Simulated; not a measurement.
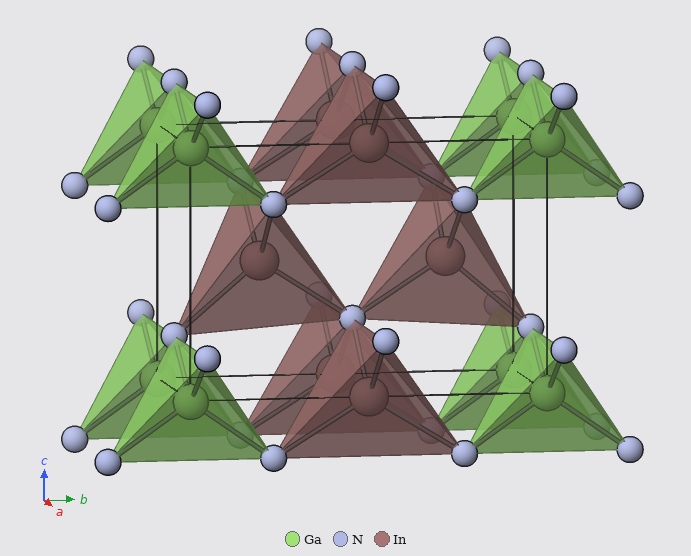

Shown here is a polyhedral view of the crystal, taken slightly off an axis. One conventional unit cell is outlined, and atoms on its boundary appear in each equivalent place. Some atoms of the next cells are drawn as well.

In$_{3}$GaN$_{4}$, space group Pmm2 (No. 25), a = 3.43 Å, b = 6.91 Å, c = 4.87 Å, α = 90.00°, β = 90.00°, γ = 90.00°.

Calculation details: unnamed code, DFT, r2SCAN, plane waves, PAW; a kinetic-energy cutoff of 500 eV, 6×4×6 k-mesh, Fermi-Dirac smearing of 0.02 eV, no spin polarisation.

Does it come out as a metal, or with a gap?

A semiconductor at this level, with a gap of 0.20 eV, direct.

The starting point was a structure type filled with these elements by a generator (whether the compound takes this form wasn't checked). The picture shows the end point of a geometry optimisation with DFT, r2SCAN, plane waves, PAW.

Run time: the r2SCAN relaxation behind this (8 atoms in its input) took 40 s (wall time) on 4 threads of Intel Xeon 6975P-C (Granite Rapids), with a peak memory of 0.81 GiB. The host was shared, and the program was a development build.
